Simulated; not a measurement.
```xyz
4
Lattice="3.1479 0.0000 0.0000 -1.5740 2.7262 0.0000 0.0000 0.0000 5.3860" Properties=species:S:1:pos:R:3 pbc="T T T"
Cu    0.0000    1.8175    0.0475
Cu    1.5740    0.9087    2.7405
O     0.0000    1.8175    1.9776
O     1.5740    0.9087    4.6707
```

Space group P6₃mc; computed without spin polarisation.

Level of theory: DFT, PBE, PAW with the program's default frozen-core files, scalar-relativistic.

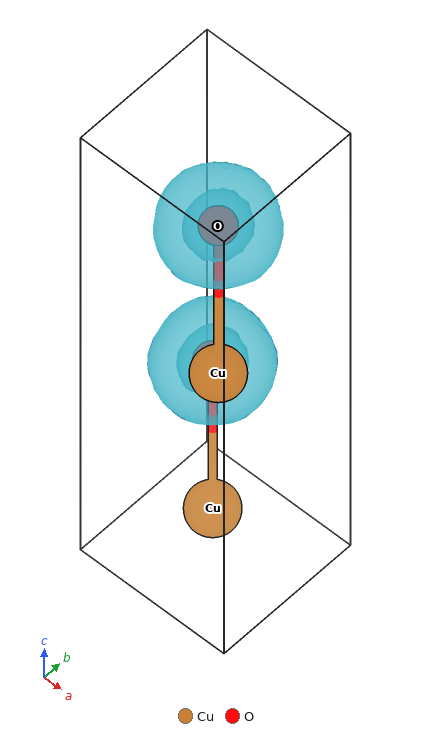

CuO. Isosurface of the electron localisation function at 0.75 (cyan), seen at an oblique angle. Core shells and regions of very low density are left out. Sticks mark near contacts.

Core electrons are frozen (PAW), and the valence fields are smoothed inside the atomic spheres.

> Where are the electrons localised?

At this value the surface marks out two regions wrapped around O (the valence shell of each), counted in one cell of 4 atoms. Regions shared between cells count once.

Values along some short contacts:
Cu–O (1.93 Å): the ELF peaks at about 0.85 in the valence shell of O, 0.6 Å from its nucleus, and is about 0.20 at the midpoint (no localised pair shows between them). Cu–O (1.97 Å): the ELF peaks at about 0.85 in the valence shell of O, 0.6 Å from its nucleus, and is about 0.20 at the midpoint (no localised pair shows between them).

> Does the calculation give a band gap?

It has no gap at the Fermi level in this calculation; for some compounds with open d or f shells that is a failure of the functional, or of the magnetic order tried, and not a property.

The run behind this (4 atoms in its input) took 61 s (wall time) on one thread of AMD EPYC 7R43 (Zen 3), with a peak memory of 0.48 GiB. Launch command: `dft run input.yaml --threads 1 --pin off --max-ram 4096MiB --backend cpu --events-out ev --progress --plain --runs-dir out`. The host was shared, and the program was a development build.
